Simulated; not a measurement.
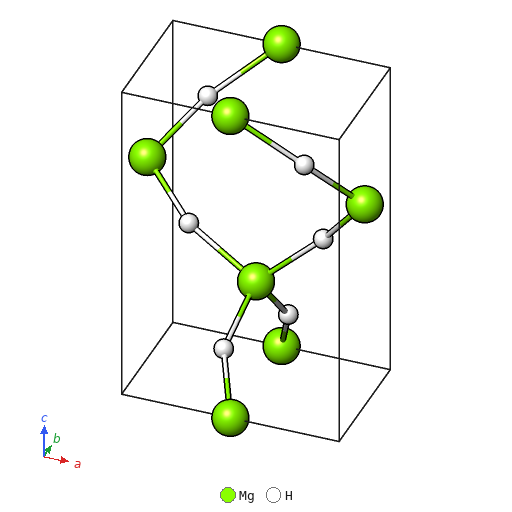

System: MgH₂, space group P6_222 (No. 180) (cell built by us, not taken from a database). The picture shows the cell.

Starting cell:
```
CELL_PARAMETERS angstrom
5.72515 0.00000 0.00000
-2.86257 4.95812 0.00000
0.00000 0.00000 6.26613
ATOMIC_POSITIONS crystal
Mg 0.00000 0.50000 0.66667
Mg 0.50000 0.50000 0.33333
Mg 0.50000 0.00000 0.00000
H 0.79010 0.58020 0.50000
H 0.20990 0.41980 0.50000
H 0.79010 0.20990 0.83333
H 0.20990 0.79010 0.83333
H 0.41980 0.20990 0.16667
H 0.58020 0.79010 0.16667
```

Computed with an electronic-structure code: proper piezoelectric stress tensor of an insulator from Berry phases at small strains, Voigt columns xx yy zz yz xz xy, Cartesian axes of the cell vectors; plane waves with PAW datasets, Γ-centred k mesh. Level: PBE, no spin polarisation.

- wave cutoff: 420 eV
- k mesh: 6×6×4
- occupations: fixed
- pressure: 0 GPa
- ions: relaxed
- strain amplitude: 0.002

Predict the piezoelectric tensor e in Voigt notation.

The largest components, equal in size at 0.139 C/m², are e14 and e25. Two components exceed 1 % of the largest: e14 = −0.139, e25 = 0.139 C/m².

|  | xx | yy | zz | yz | xz | xy |
| --- | --- | --- | --- | --- | --- | --- |
| x | 0.000 | 0.000 | 0.000 | −0.139 | 0.000 | 0.000 |
| y | 0.000 | 0.000 | 0.000 | 0.000 | 0.139 | 0.000 |
| z | 0.000 | 0.000 | 0.000 | 0.000 | 0.000 | 0.000 |

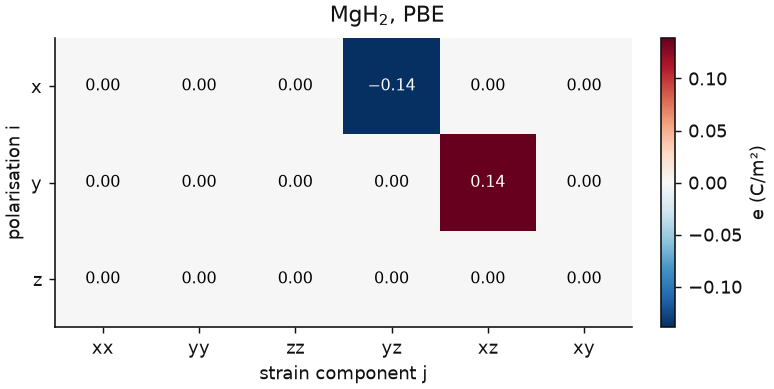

Keep in mind: cell is a saddle point at the zone centre.

The PBE elastic-constant run behind this (9 atoms in its input) needed 6.9 min of wall time on one thread of Arm Neoverse V2, with a peak memory of 0.49 GiB. The command was `dft run input.yaml --threads 1 --pin off --max-ram 2560MiB --backend cpu --events-out ev --progress --plain --runs-dir out`. The host was shared, and the program was a development build.
